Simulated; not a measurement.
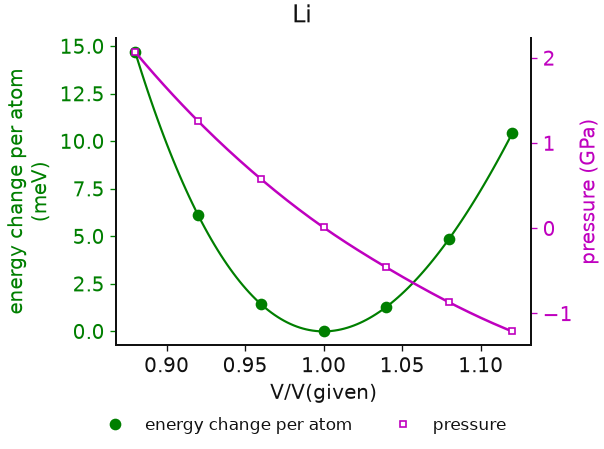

The plot gives the computed energy change per atom and pressure against V/V(given) for Li, space group R-3m (No. 166).

Cell as given: a = 7.756 Å, b = 7.756 Å, c = 7.756 Å, α = 23.09°, β = 23.09°, γ = 23.09°; 3 atoms.

Computed with an electronic-structure code: plane-wave DFT, scalar-relativistic PAW made under PBE with cores redone for the functional, no dispersion; the given relaxed cell is scaled uniformly, energy at zero smearing counts from the unscaled cell, pressure at the given Fermi-Dirac smearing is positive in compression. Level: r2SCAN, no spin polarisation.

wave cutoff 500 eV; smearing width 0.1 eV; k mesh 13×13×13.

V(given) is 20.99 Å³/atom.

### Give the fitted equation-of-state parameters.

A third-order Birch–Murnaghan fit gives V0 = 20.99 Å³/atom, B0 = 13 GPa and B′ = 3.3.

### Read off the course of the pressure.

It falls from 2.07 GPa at V/V(given) 0.88 to −1.21 GPa at 1.12, and changes sign near 1.00.

The computed values:

```
V/V(given)  energy change per atom (meV)  pressure (GPa)
      0.88                         14.69            2.07
      0.92                          6.12            1.26
      0.96                          1.44            0.58
      1.00                          0.00            0.01
      1.04                          1.29           -0.46
      1.08                          4.88           -0.87
      1.12                         10.41           -1.21
```

Timing: 7 timed runs behind this (r2SCAN equation of state; inputs of 3 atoms) needed 25 to 45 s of wall time each (median 33 s), on one thread of Intel Xeon Platinum 8259CL (Skylake/Cascade Lake). Launch command: `dft run input.yaml --threads 1 --pin off --max-ram 3584MiB --backend cpu --events-out ev --progress --plain --runs-dir out`. The hosts were shared, so the times are rough. The program was a development build.
